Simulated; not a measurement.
**SnO: density, localisation and related maps**

```
Sn O
1.0
     3.29816    0.00000    0.00000
    -1.64908    2.85629    0.00000
     0.00000    0.00000    9.21637
Sn O
2 2
Direct
  0.33333 0.66667 0.99336
  0.66667 0.33333 0.49336
  0.33333 0.66667 0.38164
  0.66667 0.33333 0.88164
```

Space group P6₃mc; started from the wurtzite prototype, which need not be the ambient phase; computed pressure about −2 GPa in this cell.

Level of theory: DFT, LDA, plane waves, PAW.

In a PAW calculation such maps are meaningful between the atoms, not at the nuclei.

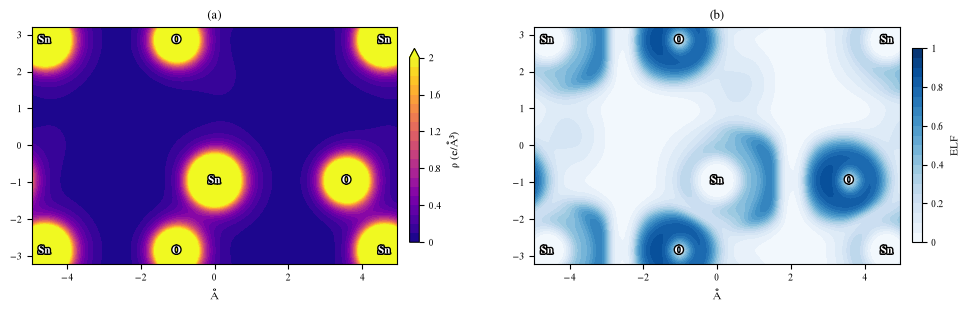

Figure 1. (a) valence charge density (pseudo); (b) ELF on the (110) plane of the conventional cell.

What do the fields say about this system?

Answer.
- The section cuts through Sn and O sites.
- Sn–O (2.16 Å): ρ at the midpoint is about 0.55 e/Å³; the ELF peaks at about 0.80 in the valence shell of O, 0.6 Å from its nucleus, and is about 0.25 at the midpoint: no localised pair shows between them.
- Between the atoms the lowest density in this plane is 0.008 e/Å³.
- The ELF also peaks beside O, away from the bonds: lone-pair regions.

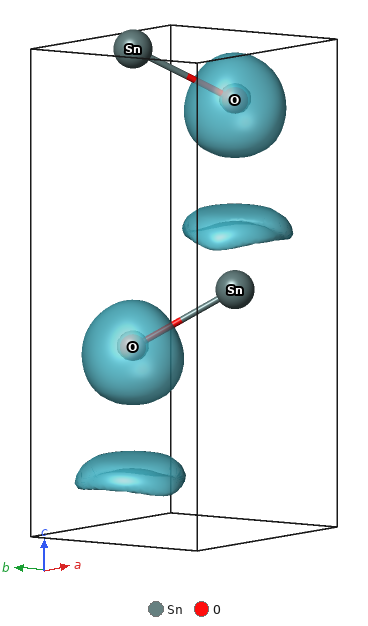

Figure 2. Isosurface of the ELF at 0.6 (cyan), seen at an oblique angle. Only the valence region is drawn (cores and ρ < 0.01 e/Å³ removed). Sticks mark near contacts.

What do the ELF domains correspond to?

Answer. The surface consists of two lobes on Sn, pointing away from the bonds (lone pairs) and two regions wrapped around O (the valence shell of each), counted in one cell of 4 atoms. Regions shared between cells count once.

Does the calculation make it a metal, or give it a gap?

Answer. It is gapped, with a Kohn–Sham gap of 1.3 eV at the computed k-points, an upper bound to the gap of this method.

The LDA single point behind this (4 atoms in its input) took 7 s on 2 threads of Arm Neoverse V1, with a peak memory of 0.34 GiB. Command: `dft run input.yaml --threads 2 --pin off --max-ram 2211MiB --backend cpu --events-out ev --progress --plain --runs-dir out`. The host was shared, and the program was a development build.
